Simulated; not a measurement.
H4C: several calculations on one system

**1. Relaxation**

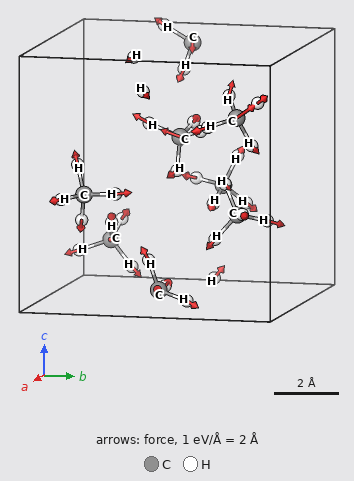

Starting geometry of an amorphous cell of composition H4C with the computed forces as red arrows. Style: ball-and-stick. Shown: the cell of the calculation (origin shifted), slightly off an axis.

The cell holds 8 CH4. The run prepares the start of a later molecular dynamics calculation, from a guessed geometry.

Theory: DFT LDA, scalar-relativistic, plane waves, PAW.

Input file:
```yaml
accuracy: low
crystal:
  lattice:
    - [8.215003, 0.0, 0.0]
    - [0.0, 8.215003, 0.0]
    - [0.0, 0.0, 8.215003]
  atoms:
    - { symbol: C, position: [0.5119071, 0.2157132, 0.0166638] }
    - { symbol: H, position: [0.5633392, 0.1293758, -0.0699087] }
    - { symbol: H, position: [0.3795306, 0.2079023, 0.0135532] }
    - { symbol: H, position: [0.5497178, 0.3386551, -0.0157375] }
    - { symbol: H, position: [0.5550408, 0.1869195, 0.1387483] }
    - { symbol: C, position: [0.8726943, 0.1865456, 0.8889677] }
    - { symbol: H, position: [0.9026202, 0.2808455, 0.9773204] }
    - { symbol: H, position: [0.8591186, 0.0702539, 0.9513068] }
    - { symbol: H, position: [0.9699835, 0.1775301, 0.7992585] }
    - { symbol: H, position: [0.7590549, 0.2175529, 0.8279853] }
    - { symbol: C, position: [0.0938635, 0.9188922, 0.1422051] }
    - { symbol: H, position: [0.1060297, 0.7943716, 0.0981504] }
    - { symbol: H, position: [-0.0214396, 0.9319948, 0.2064525] }
    - { symbol: H, position: [0.0969681, 1.0026628, 0.0394089] }
    - { symbol: H, position: [0.193896, 0.9465396, 0.2248087] }
    - { symbol: C, position: [0.5570369, 0.5377642, 0.707008] }
    - { symbol: H, position: [0.5076678, 0.5857381, 0.5936263] }
    - { symbol: H, position: [0.649014, 0.4461132, 0.6799054] }
    - { symbol: H, position: [0.4593976, 0.4827791, 0.7779828] }
    - { symbol: H, position: [0.6120682, 0.6364263, 0.7765174] }
    - { symbol: C, position: [0.4376372, 0.5105077, 0.3109723] }
    - { symbol: H, position: [0.5585523, 0.5609524, 0.3316869] }
    - { symbol: H, position: [0.3951487, 0.4507101, 0.4214856] }
    - { symbol: H, position: [0.442909, 0.4221928, 0.2121447] }
    - { symbol: H, position: [0.3539387, 0.6081756, 0.2785721] }
    - { symbol: C, position: [0.0148605, 0.3461969, 0.3588887] }
    - { symbol: H, position: [-0.0642384, 0.4175614, 0.2798653] }
    - { symbol: H, position: [0.0248201, 0.4058043, 0.4769649] }
    - { symbol: H, position: [0.1352002, 0.3365511, 0.3039385] }
    - { symbol: H, position: [-0.03634, 0.2248709, 0.3747863] }
    - { symbol: C, position: [0.595391, 0.9393429, 0.3913534] }
    - { symbol: H, position: [0.5272802, 0.8967009, 0.4968844] }
    - { symbol: H, position: [0.5270608, 0.9125715, 0.2808613] }
    - { symbol: H, position: [0.7128192, 0.8778342, 0.3867152] }
    - { symbol: H, position: [0.6144037, 1.070265, 0.4009526] }
    - { symbol: C, position: [0.3221797, 0.2524847, 0.5888291] }
    - { symbol: H, position: [0.1980232, 0.274841, 0.6298119] }
    - { symbol: H, position: [0.3675255, 0.1407369, 0.6440594] }
    - { symbol: H, position: [0.3995477, 0.3540846, 0.6246882] }
    - { symbol: H, position: [0.3236223, 0.2402765, 0.4567568] }
basis:
  ecutwfc: 420.0
kpoints:
  mp_grid: { grid: [1, 1, 1] }
hamiltonian:
  xc: lda
scf:
  occupations: { method: fermi_dirac, width: 0.05 }
  lower_state_search: "off"
relax:
  f_tol: 0.3
  max_steps: 15
  adjacent_minimum: "off"
```

Run as
```bash
dft run input.yaml --threads 1 --pin off --max-ram 3072MiB --backend cpu --events-out ev --progress --plain --runs-dir out
```

Is this structure relaxed? If not, where do the atoms go?

Answer. It isn't relaxed: the largest force vector, on C16, is 0.45 eV/Å. The final displacements follow the starting forces only in part (cosine between the two patterns 0.49). After 1 geometry step the energy has fallen by 7.4 meV per atom. Largest force component left free by the constraints: 0.35 eV/Å at the start, 0.12 eV/Å at the end. The atom that moves furthest is H40 (0.20 Å roughly along [−1 −3 1]). Largest moves by element: H 0.20 Å, C 0.15 Å. The cell stays as it was. Near-neighbour distances that change, for instance: C11–H12 1.090 → 1.095 Å, C11–H14 1.090 → 1.095 Å.

Limits of the set-up: the program's low-accuracy preset was used; the periodic images lie only 8.2 Å apart, so the values are limited by the cell's size.

**2. Dynamics**

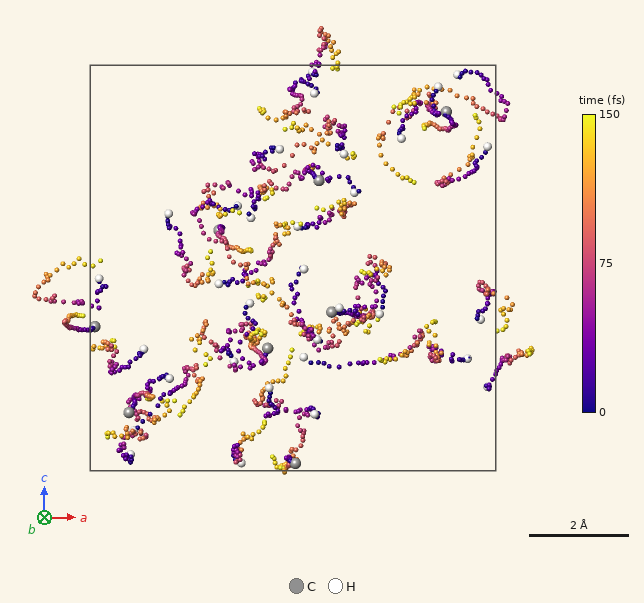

A Born-Oppenheimer molecular dynamics run of a periodic cell with 8 CH4 at 0.384 g/cm³, 150 fs long. Dots mark each atom's position at evenly spaced times, coloured by time; spheres stand at the starting positions. Seen along the b axis in the simulation cell.

The calculation used an electronic-structure code, DFT LDA, scalar-relativistic, plane waves, PAW. Set-up: plane-wave cutoff 420 eV; k-point mesh 1 × 1 × 1; Fermi-Dirac smearing 0.05 eV; low-accuracy preset; Langevin thermostat (NVT); set temperature 700 K; time step 0.5 fs; friction 0.02 per fs.

> How do the atoms move?

Root-mean-square distances from the starting positions over the second half, with the common drift of all atoms taken out: H 1.38 Å, C 0.58 Å. The heavy atoms stay within a fraction of a molecule's size of their starting places, while the hydrogen atoms travel further, as molecules turn; so short a run doesn't tell a liquid from a solid.

Limits of the set-up: the program's low-accuracy preset was used; the periodic images lie only 8.2 Å apart, so the values are limited by the cell's size.

The run took 7.5 min on 1 thread of Arm Neoverse V1 (shared host), peak memory 0.42 GiB.

**3. Dynamics**

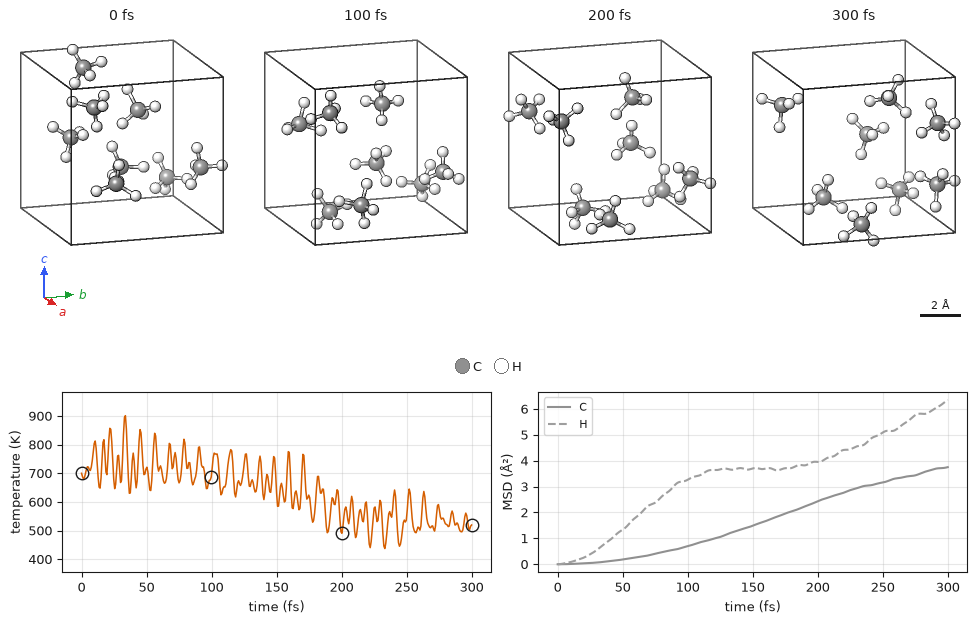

A Born-Oppenheimer molecular dynamics run of a periodic cell with 8 CH4 at 0.384 g/cm³, 300 fs long. It starts from the last geometry of an earlier run, with fresh velocities. Frames and the history of the run. The picture is a ball-and-stick view of the simulation cell, seen slightly off an axis. Atoms that leave the cell re-enter on the other side.

The calculation used DFT LDA, scalar-relativistic, plane waves, PAW. Settings: plane-wave cutoff 420 eV; k-point mesh 1 × 1 × 1; Fermi-Dirac smearing 0.05 eV; low-accuracy preset; Nosé-Hoover thermostat (NVT); set temperature 700 K; time step 0.75 fs; thermostat time 100.0 fs.

Q: Describe the run.

A: In the second half of the run the atoms are, in the root-mean-square, this far from where they began (common drift taken out): H 2.15 Å, C 1.66 Å. The molecules turn and drift from their places. The mean temperature in the second half is 564 K (standard deviation 64 K). The potential energy in the second half lies on average 14.5 meV per atom below the first frame.

Limits of the set-up: the program's low-accuracy preset was used; the periodic images lie only 8.2 Å apart, so the values are limited by the cell's size.

Cost: 10 min on 1 thread of Arm Neoverse V1, on a shared host, peak memory 0.42 GiB.
